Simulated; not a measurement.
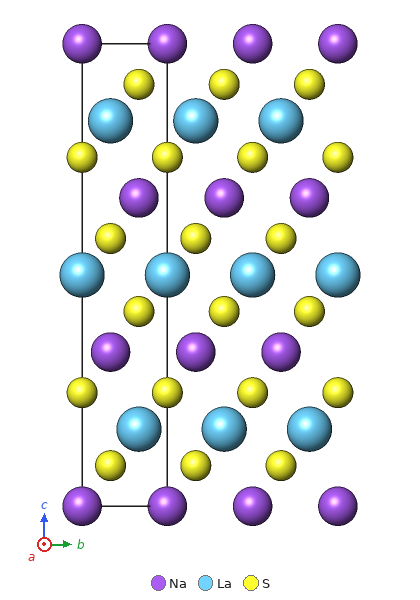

Projection along an edge of the hexagonal mesh, stacking direction c upwards. Every atom sits on one of the three columns of the mesh; call them A, B, C in the order in which they first turn up. The sequence starts with the first layer at or above the cell's origin.

The compound is NaLaS₂, taken as the input geometry of an electronic-structure calculation (not necessarily at equilibrium); the starting structure was generated, so it need not be a known form of this composition.

Q: Give the sequence of layers in one repeat, with element and column.

A: Na(A) – S(B) – La(C) – S(A) – Na(B) – S(C) – La(A) – S(B) – Na(C) – S(A) – La(B) – S(C) (twelve layers in 19.85 Å).

Q: How are the S layers alone stacked?

A: S layers alone: BACBAC, the cubic close-packed type.

Q: Which positions between or in the S layers do the other atoms fill?

A: La: three octahedral sites; Na: three octahedral sites, counted in one hexagonal cell.

Q: What short polytype symbol fits?

A: Polytype symbol O3, Delmas's symbol (site of Na and number of slabs in the repeat).

Heights of the layers:

| layer | atoms (column) | height (Å) | to next (Å) |
| --- | --- | --- | --- |
| 1 | Na(A) | 0.00 | 1.74 |
| 2 | S(B) | 1.74 | 1.57 |
| 3 | La(C) | 3.31 | 1.57 |
| 4 | S(A) | 4.87 | 1.74 |
| 5 | Na(B) | 6.62 | 1.74 |
| 6 | S(C) | 8.36 | 1.57 |
| 7 | La(A) | 9.92 | 1.57 |
| 8 | S(B) | 11.49 | 1.74 |
| 9 | Na(C) | 13.23 | 1.74 |
| 10 | S(A) | 14.97 | 1.57 |
| 11 | La(B) | 16.54 | 1.57 |
| 12 | S(C) | 18.10 | 1.74 |

The r2SCAN single point behind this (4 atoms in its input) took 5.2 s (wall time) on 4 threads (processor not recorded). The command was `dft run input.yaml --threads 4 --pin off --max-ram 3686MiB --backend cpu --events-out ev --progress --plain --runs-dir out`. The program was a development build.
